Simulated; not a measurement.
# Elastic-constant calculation, with input and output: GaSb (part 4 of 4)

GaSb (Fm-3m, 2 atoms in the cell); DFT HSE06, scalar-relativistic, plane waves, PAW, no spin polarisation; cutoff 420 eV, 10×10×10 k-mesh, Fermi–Dirac smearing of 0.15 eV. It belongs to a series of runs on one base structure; here: elastic constants, atoms relaxed.

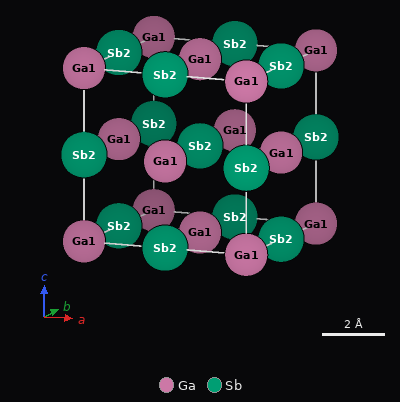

The structure as given in the input (spheres-only view of the cell 4 times as large as that of the calculation, set on its symmetry axes, seen slightly off an axis; atoms are numbered from 1 in the order of the input). An atom can appear more than once, as a periodic image.

## File elastic.tsv, continued
```
2	3.9055645910e1	1.1321736147e2	3.9055645910e1	2.1175823681e-22	-4.2351647363e-22	-1.5881867761e-22	3.8853681827e1	1.1301539739e2	3.8853681827e1	2.1175823681e-22	-4.2351647363e-22	-1.5881867761e-22	8.9268735791e-2	6.0090204942e-2	8.9268735791e-2	-1.2407709188e-24	6.2038545941e-25	9.0286438080e-41
3	3.9055645910e1	3.9055645910e1	1.1321736147e2	2.1175823681e-22	-1.5881867761e-22	2.4813452039e-38	3.8853681827e1	3.8853681827e1	1.1301539739e2	2.1175823681e-22	-1.5881867761e-22	2.4813452039e-38	8.9268735791e-2	8.9268735791e-2	6.0090204942e-2	-1.2407709188e-24	1.6543612251e-24	4.1359030628e-25
4	9.8607613153e-31	-1.2325951644e-32	1.2325951644e-32	6.5553160381e0	-4.9303806576e-31	2.9582283946e-31	9.8607613153e-31	-1.2325951644e-32	1.2325951644e-32	6.5553160381e0	-4.9303806576e-31	2.9582283946e-31	0.0000000000e0	0.0000000000e0	0.0000000000e0	6.9058214865e-3	3.6111186457e-35	6.0185310762e-36
5	1.5144635179e-62	-1.9721522631e-31	-7.5645696915e-33	9.8607613153e-32	6.5553160381e0	4.0400254249e-32	-5.2112501619e-17	-5.2112501619e-17	-5.2112501619e-17	9.8607613153e-32	6.5553160381e0	4.0400254249e-32	-1.3732482063e-65	-6.6819117752e-52	1.8568521738e-34	-1.8055593229e-35	6.9058214865e-3	4.3069331919e-37
6	-1.0856340892e-30	1.3321530302e-30	-8.6281661509e-32	1.5777218104e-30	-8.9706584936e-48	6.5553160381e0	5.6455210087e-17	5.6455210087e-17	5.6455210087e-17	1.5777218104e-30	-8.9706584936e-48	6.5553160381e0	5.1033858871e-36	3.8008269328e-34	5.3455294202e-51	1.5046327691e-36	-9.4503096132e-51	6.9058214865e-3
```

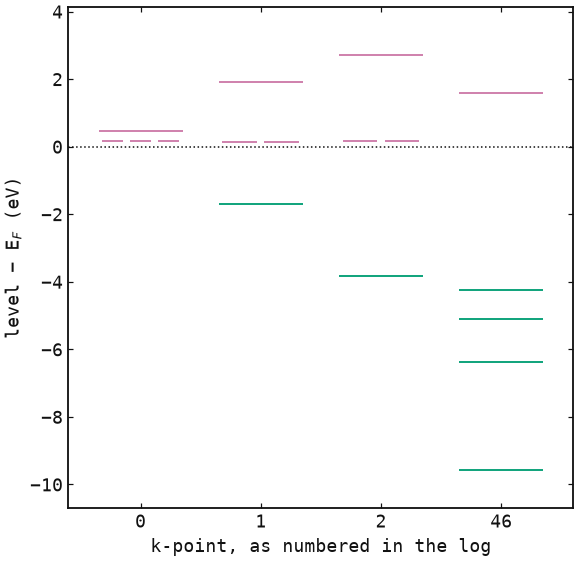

Kohn–Sham levels near the Fermi level (dotted) at the few k-points that the log prints; levels within 0.02 eV of each other stand side by side. The system is metallic on the full mesh.

The run was set up as follows.

## Input file
```yaml
crystal:
  lattice:
    - [0.0, 2.8671, 2.8671]
    - [2.8671, 0.0, 2.8671]
    - [2.8671, 2.8671, 0.0]
  atoms:
    - { symbol: Ga, position: [0.0, 0.0, 0.0] }
    - { symbol: Sb, position: [0.5, 0.5, 0.5] }
basis:
  ecutwfc: 420
kpoints:
  mp_grid: { grid: [10, 10, 10] }
hamiltonian:
  xc: hse06
scf:
  occupations: { method: fermi_dirac, width: 0.15 }
output:
  forces: true
  stress: true
  eigenvalues: true
elastic:
  mode: relaxed_ion
  amplitude: 0.005
```

Command:
```bash
dft run input.yaml --threads 4 --pin off --max-ram 12288MiB --backend cpu --events-out ev --progress --plain --runs-dir out
```

## Results in brief

```csv
quantity,value
outcome,converged
space group (tolerance 0.01 Å),Fm-3m (225)
electrons treated,28
free energy,−10272.0900 eV
Fermi energy,9.995 eV
gap on the k-point mesh,none (metallic)
pressure,0.20 GPa
bulk modulus (Hill),63.8 GPa
shear modulus (Hill),14.3 GPa
largest force (length of the vector),under 0.001 eV/Å
elastic stability,stable
hardware,"4 threads of Intel Xeon (Sapphire Rapids), 192 GiB of memory available, shared host"
wall time,22 min (CPU time 77 min)
peak memory,7.6 GiB
```

## Notes

Results are sensitive to the k-point mesh.
